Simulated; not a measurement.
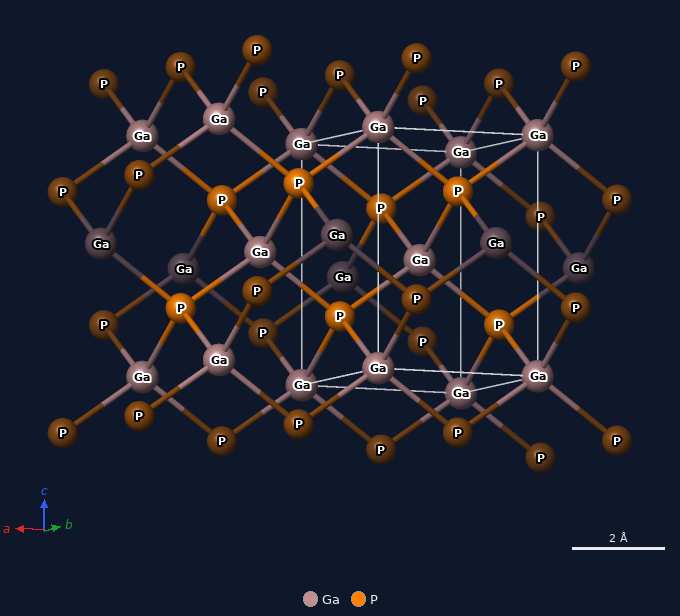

Figure 1. The starting structure (ball-and-stick view of the cell 2 times as large as that of the calculation, set on its symmetry axes, repeated 2 × 1 × 1, seen at an oblique angle; neighbours outside the cell are drawn fainter).

**Geometry relaxation of GaP**

- system: GaP (I-4m2, 2 atoms in the cell)
- method: DFT, PBE, plane-wave PAW, default files, scalar-relativistic, no spin polarisation

It belongs to a series of runs on one base structure; here: z stretched by -3 %, ions relaxed.

## The input
```yaml
crystal:
  lattice:
    - [0.0, 2.72525, 2.6434925]
    - [2.72525, 0.0, 2.6434925]
    - [2.72525, 2.72525, 0.0]
  atoms:
    - { symbol: Ga, position: [0.0, 0.0, 0.0] }
    - { symbol: P, position: [0.25, 0.25, 0.25] }
kpoints:
  mp_grid: { grid: [14, 14, 14] }
scf:
  occupations: { method: fermi_dirac, width: 0.02 }
hamiltonian:
  xc: pbe
  pseudopotentials: { kind: paw }
output:
  forces: true
  stress: true
  populations: true
  efg: { quadrupole_moments_barn: { Ga: 0.107 }, contact_densities: true }
  write_density: true
  write_potential: true
  elf: true
  volumetric_format: npy
relax:
  f_tol: 0.02
  max_steps: 60
```

Hardware: 1 thread of Intel Xeon (Sapphire Rapids), 64 GiB of memory available, shared host.

Run as:
```bash
dft run input.yaml --threads 1 --pin off --max-ram 3072MiB --backend cpu --events-out ev --progress --plain --runs-dir out
```

## Output
```
Warning: output.stress: scf.convergence.dr2_threshold = 1e-7 eV (the SCF's general default) is looser than the 2e-10 eV advised for a printed stress (1e-10 eV for each atom of the cell: 2). What an SCF threshold leaves in a stress goes as its square root, and in the free energy as the threshold itself, and one threshold admits the most on a small cell: of the crystals measured, under no hybrid functional and no lock of the moments, on runs that ended without the residual-converged pass, on stresses that held no estimate of that error, the worst erred by over 100 MPa in a component at 1e-7 eV an atom and by under 5 at 1e-10. Every solve of this run answers to scf.convergence.dr2_threshold, and the tensor of one is reported: a single SCF on the reported geometry and on this run's grids (its basis.xc_grid and basis.ecutrho_ratio typed), with scf.convergence.dr2_threshold at 2e-10 eV or tighter, prints it and tightens no other solve. Else set scf.convergence.dr2_threshold to 2e-10 eV or tighter. The threshold is an SCF's pass mark: one that does not reach it within its budget of iterations ends unconverged, or closes short of it on a stop that the run arms, and scf.convergence.dr2_threshold's page says what that costs each kind of run
Engine: dft, x86_64-unknown-linux-gnu
Pseudopotentials: kind: paw
Pseudopotential: Ga, paw, valence charge 13, recommended cutoff 420 eV (normal), Ga.paw
Pseudopotential: P, paw, valence charge 5, recommended cutoff 420 eV (normal), P.paw
Functional definition: PBE
  parameter kappa = 0.804
  parameter beta = 0.06672455060314922
  exchange = pbe_x(kappa = kappa, mu = beta*pi^2/3)
  correlation = pbe_c(beta = beta)
Crystal: 2 atoms, lattice volume = 39.266 Å³
Basis set: ecut = 420 eV, 741 PW (Γ), exchange–correlation on 54×54×54 points (8 copies of the dense FFT grid, shifted against one another)
Bands: 13, of which v1, the nominal top of the filled ones, is band 9 counted from 1 (8 counted from 0)
Symmetry: 8 space group operations
Space group: I-4m2 (ITA 119), of the structure as read, at distance tolerance 3.4e-5 Å
k-points: 244 of 2744 (time reversal used)
Non-local potential: Ga, projectors of the file, l = 0: 2, l = 1: 2, l = 2: 3, l = 3: 1
Non-local potential: P, projectors of the file, l = 0: 2, l = 1: 2, l = 2: 2
PAW form: soft (Blöchl's): semilocal exchange-correlation on the pseudo side does not see the compensation charge
PAW one-centre angular grid: Ga, 590 points (default); XC on 64 Gauss nodes
PAW one-centre angular grid: P, 110 points (default); XC on 64 Gauss nodes
Initial density: superposition of atomic densities (neutral atoms: chi_scale 0, normalization atom), corrected by the library's trained network
Initial wavefunctions: pseudopotential atomic-orbital guess
Functional: x = pbe(κ = 0.804, μ = 0.2195149727645171), c = pbe(β = 0.06672455060314922)
SCF iter   1: F=—  HF=-4539.516573 eV  |F-HF|=—  |Δ(HF+E_count)|=         —  Δρ=1.58e-3  dr2=1.31e-3  ethr=1.77e-3  ⟨swp⟩=6.5  Hψ=21820  notcnv=0
preconditioner: auto → none  [insulator: Δε(μ)=1.236 eV  Ē_g=15.643 eV  σ=0.020 eV  W_gap=1.00  n_scr=14 (ndim 8)  ℏωp=25.1 eV  f_vac=0.010  D(μ)=0.00/eV (n_scr^D=0)  ε∞_Penn≈3.6]
SCF iter   2: F=—  HF=-4539.515586 eV  |F-HF|=—  |Δ(HF+E_count)|=   9.87e-4  Δρ=1.42e-3  dr2=4.94e-4  ethr=7.27e-6  ⟨swp⟩=2.5  Hψ=8456  notcnv=0
SCF iter   3: F=—  HF=-4539.515364 eV  |F-HF|=—  |Δ(HF+E_count)|=   2.22e-4  Δρ=5.03e-4  dr2=6.22e-5  ethr=2.75e-6  ⟨swp⟩=2.0  Hψ=6229  notcnv=0
SCF iter   4: F=—  HF=-4539.515403 eV  |F-HF|=—  |Δ(HF+E_count)|=   3.92e-5  Δρ=1.32e-4  dr2=4.41e-6  ethr=3.46e-7  ⟨swp⟩=2.0  Hψ=5392  notcnv=0
SCF iter   5: F=—  HF=-4539.515402 eV  |F-HF|=—  |Δ(HF+E_count)|=   6.82e-7  Δρ=2.85e-5  dr2=3.73e-7  ethr=2.45e-8  ⟨swp⟩=2.0  Hψ=5355  notcnv=0
SCF iter   6: F=-4539.515403 eV  HF=-4539.515403 eV  |F-HF|=1.24e-8  |Δ(HF+E_count)|=   4.35e-7  Δρ=1.47e-5  dr2=4.67e-8  ethr=5.56e-10  ⟨swp⟩=8.8  Hψ=18541  notcnv=0
SCF 1 converged in 6 iterations: F = -4539.515403 eV  dr2 = 4.67e-8
  greatest PAW one-centre occupation: 0.994 electrons in one spin orbital (limit 2), on the Ga atom at site 0 (counted from 0), in its partial waves of l = 2
relax step   1: F+E_penalty+E_count = -4539.51540252 eV  Δ(F+E_penalty+E_count) = +0.000e0 eV  max|allowed force component| = 1.180e-16 eV/Å  Δτ_max = 0.0000 Å  (6 SCF iters, accepted)
NSCF: frozen V_eff on 244 k-points
the band table was solved once a step of the walk had ended and its energy, with any forces and stress, was formed, with the checks that follow a solve (23128 applications of the Hamiltonian). They found nothing against the state; the energy, forces and stress were not computed again (output.eigenvalues in the input reference)
SCF converged after 6 iterations
Free energy (F): -4539.515403 eV
Harris-Foulkes:  -4539.515403 eV  (|F-HF|=1.24e-8)
Internal energy: -4539.515403 eV  (E = F + TS)
E sigma→0 (E₀):  -4539.515403 eV
Fermi energy:    8.204478 eV
--- Per-component energies (eV) ---
  E_band       = -52.534593
  E_kinetic    = 187.274199
  E_local      = -2179.650267  (includes V_loc(G=0)·N_el)
  E_nonlocal   = 458.821018
  E_hartree    = 1009.605186
  E_xc         = -131.282929
  E_vxc        = -119.692044  (∫ρ·V_xc dr)
  E_paw        = -2558.114412  (= ΣΔE_a)
  E_vpaw       = -418.486601  (= ΣTr[D̂ρ^β])
  E_aug_tail   = -0.000110  (compensation charges beyond the density's cutoff)
  E_ewald      = -1326.168088
  E_smearing   = -0.000000  (= −TS)
  E_closure    = 0.000000  (closes the sum)
  Σ components = -4539.515403   (vs F -4539.515403, Δ=0.00e0)
--- Forces (eV/Å), atoms counted from 1 ---
  atom   1  Ga     0.00000000     0.00000000    -0.00000000
  atom   2  P     -0.00000000    -0.00000000     0.00000000
  max |Σ_I F_I| component: 4.16e-17 eV/Å
--- Stress (GPa, compression-positive) ---
        4.644160       0.000000      -0.000000
        0.000000       4.644160       0.000000
        0.000000       0.000000       6.744649
  P = ⅓ Tr σ = 5.3443 GPa (53.443 kbar)
--- PAW observables at the nuclei: V_zz in 10²¹ V/m², potentials from the cell's mean, atoms counted from 1 ---
  atom   1  Ga V_zz =    +0.627109   η = 0.0000   by run symmetry: allowed   C_q = +1.6225 MHz
            electrostatic potential = -4130.660847 V   contact ρ = 187414.715447 e/Å³
  atom   2  P  V_zz =    -0.370319   η = 0.0000   by run symmetry: allowed
            electrostatic potential = -1495.052043 V   contact ρ = 16018.873562 e/Å³
--- Band table (eV; the first three rows and the last of 244) ---
  k-point 0: bands = ["-7.1116", "-7.1116", "-7.1025", "-7.0017", "-6.9976", "-5.2475", "7.4203", "7.4203", "7.5870", "9.5515", "11.3163", "11.3800", "11.3800"]
  k-point 1: bands = ["-7.1156", "-7.1098", "-7.1024", "-7.0018", "-6.9975", "-5.1779", "6.7707", "7.3289", "7.4565", "9.9350", "11.4284", "11.5102", "11.5538"]
  k-point 2: bands = ["-7.1297", "-7.1049", "-7.0987", "-7.0021", "-6.9971", "-4.9729", "5.5086", "7.1011", "7.2482", "10.0727", "11.7812", "11.8166", "12.2784"]
  k-point 243: bands = ["-7.2404", "-7.0463", "-7.0369", "-7.0369", "-6.9706", "-2.0437", "0.7171", "4.5440", "4.5440", "8.9256", "9.0735", "18.2579", "18.2579"]
--- Relaxed structure (1 steps of the walk, 1 accepted, 0 SCFs on fresh bases) ---
  F+E_penalty+E_count = -4539.51540252 eV   max|allowed force component| = 1.180e-16 eV/Å
  atoms:
    - { symbol: Ga, position: [0.0, 0.0, 0.0] }
    - { symbol: P, position: [0.25, 0.25, 0.25] }
--- Löwdin populations: 2 sites ---
  site symbol       q [e]
     0     Ga     12.9557
     1      P      4.9920
  spilling = 0.002904 (of n_electrons = 18.000000)
```

## File populations.tsv
```
# site	symbol	l	j	q
# orbitals = lowdin
# n_electrons = 18.000000
# spilling = 0.002904
0	Ga	0_4S	-	1.069124
0	Ga	1_4P	-	1.904121
0	Ga	2_3D	-	9.982479
1	P	0_3S	-	1.310544
1	P	1_3P	-	3.681464
```

## File rho_z.tsv
```
# z_ang	rho[e/angstrom^3]
# format = dft-planar-average/11
# lattice	0.000000000	2.725250000	2.643492500
# lattice	2.725250000	0.000000000	2.643492500
# lattice	2.725250000	2.725250000	0.000000000
# sites	2
# site	31	0.000000000	0.000000000	0.000000000
# site	15	1.362625000	1.362625000	1.321746250
0.000000	1.535141e0
0.142744	1.406027e0
0.285488	1.071761e0
0.428232	7.482280e-1
0.570976	5.400529e-1
0.713720	4.287816e-1
0.856463	3.659579e-1
0.999207	3.228762e-1
1.141951	2.904802e-1
1.284695	2.661592e-1
1.427439	2.468350e-1
1.570183	2.282437e-1
1.712927	2.071701e-1
1.855671	1.838375e-1
1.998415	1.607403e-1
2.141159	1.408435e-1
2.283903	1.261386e-1
2.426646	1.173076e-1
2.569390	1.150640e-1
2.712134	1.205919e-1
2.854878	1.364092e-1
2.997622	1.676950e-1
3.140366	2.276368e-1
3.283110	3.490123e-1
3.425854	5.832903e-1
3.568598	9.497196e-1
3.711342	1.341002e0
```

## File v_z.tsv
```
# z_ang	v_es[eV]	v_tot[eV]
# format = dft-planar-average/11
# xc	pbe
# density_cutoff_ev	1680
# datasets	Ga=:simpson_from_first_knot:soft	P=:simpson_from_first_knot:soft
# lattice	0.000000000	2.725250000	2.643492500
# lattice	2.725250000	0.000000000	2.643492500
# lattice	2.725250000	2.725250000	0.000000000
# sites	2
# site	31	0.000000000	0.000000000	0.000000000
# site	15	1.362625000	1.362625000	1.321746250
0.000000	1.464666e0	-1.003517e1
0.142744	3.079471e-1	-1.148104e1
0.285488	-9.895908e-1	-1.293654e1
0.428232	-2.203019e0	-1.419572e1
0.570976	-3.079070e0	-1.502073e1
0.713720	-3.431868e0	-1.522299e1
0.856463	-3.182138e0	-1.472351e1
0.999207	-2.379563e0	-1.357646e1
1.141951	-1.169181e0	-1.192390e1
1.284695	3.154902e-1	-9.924235e0
1.427439	2.050907e0	-7.662618e0
1.570183	3.974722e0	-5.243328e0
1.712927	5.877849e0	-2.870358e0
1.855671	7.503307e0	-7.887098e-1
1.998415	8.669654e0	7.986100e-1
2.141159	9.362695e0	1.843128e0
2.283903	9.691081e0	2.429462e0
2.426646	9.723859e0	2.597946e0
2.569390	9.467618e0	2.347831e0
2.712134	8.881054e0	1.659322e0
2.854878	7.970016e0	5.135221e-1
2.997622	6.893406e0	-9.914622e-1
3.140366	5.827381e0	-2.669626e0
3.283110	4.860793e0	-4.340322e0
3.425854	3.993577e0	-5.907133e0
3.568598	3.192730e0	-7.344128e0
3.711342	2.395062e0	-8.682542e0
```

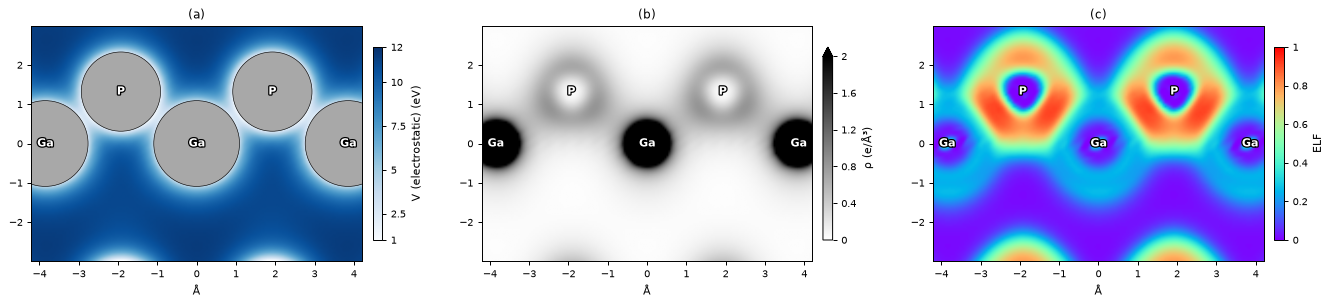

Figure 2. (a) electrostatic potential (local pseudopotential plus Hartree) felt by an electron; (b) valence charge density (pseudo); (c) electron localisation function on the (100) plane of the conventional cell. Grey discs, where drawn, cover atomic cores. Ga–P (2.34 Å): ρ is about 0.57 e/Å³ halfway; the ELF is about 0.75 at the midpoint. Away from the nuclei the density in this plane falls to 0.02 e/Å³ at its lowest. The strong features right at Ga lie inside the PAW spheres (semicore, d or f shells) and say nothing about bonding. Outside the cores the potential energy rises away from the atoms and is highest about 2.3 Å from the nearest atoms; outside the discs it spans about 10 eV, and its zero is arbitrary. The fields are those of the smooth PAW valence density.

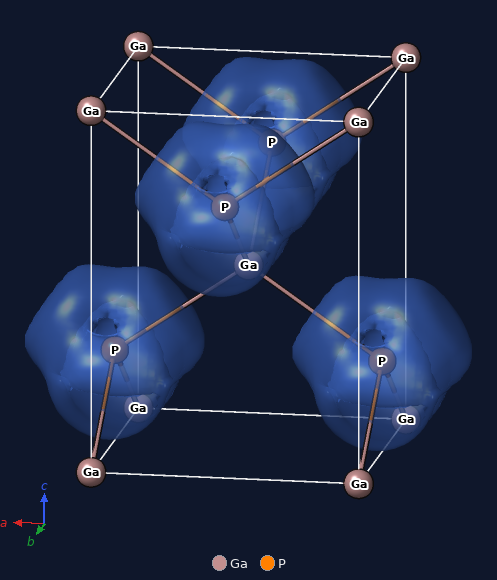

Figure 3. Isosurface of the ELF at 0.7 (blue), seen at an oblique angle. Only the valence region is drawn (cores and ρ < 0.01 e/Å³ removed). Sticks mark near contacts. The outline is the cell set on symmetry axes. Values along some short contacts: Ga–P (2.34 Å): the ELF is about 0.75 at the midpoint.

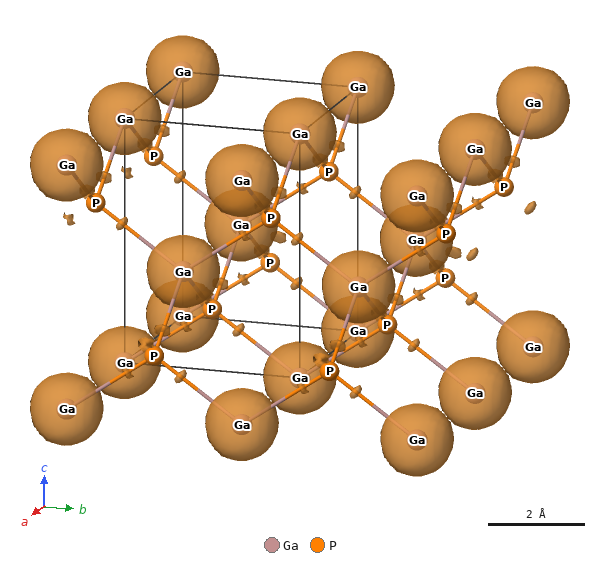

Figure 4. Isosurface of the valence charge density (pseudo) at 0.8 e/Å³ (orange), seen slightly off an axis. Sticks mark near contacts. The outline is the cell set on symmetry axes. At this value the density breaks into separate islands; it holds about 50 % of the electrons treated as valence (semicore included). It is pinched off along the Ga–P (2.34 Å) contacts. On the grid the lowest density along these lines, outside the cores, is 0.55 e/Å³ (Ga–P, 2.34 Å).

## Key numbers

```csv
quantity,value
outcome,converged
space group (tolerance 0.01 Å),I-4m2 (119)
electrons treated,18
free energy,−4539.5154 eV
Fermi energy,8.204 eV
gap on the k-point mesh,1.25 eV
pressure,5.34 GPa
final volume,39.27 Å³
field gradient V_zz (10²¹ V/m²),"Ga 0.63, P −0.37"
largest force (length of the vector),under 0.001 eV/Å
wall time,15 s
peak memory,0.55 GiB
```

## Notes

The input already met the tolerances, so nothing moved. The program warns: the SCF threshold is looser than advised for the printed stress. The cell is under a pressure of 5.3 GPa at this level, so it is not at its volume of zero pressure.

## Remarks

The program warns: the SCF threshold is looser than advised for the printed stress. The cell is under a pressure of 5.3 GPa at this level, so it is not at its volume of zero pressure.
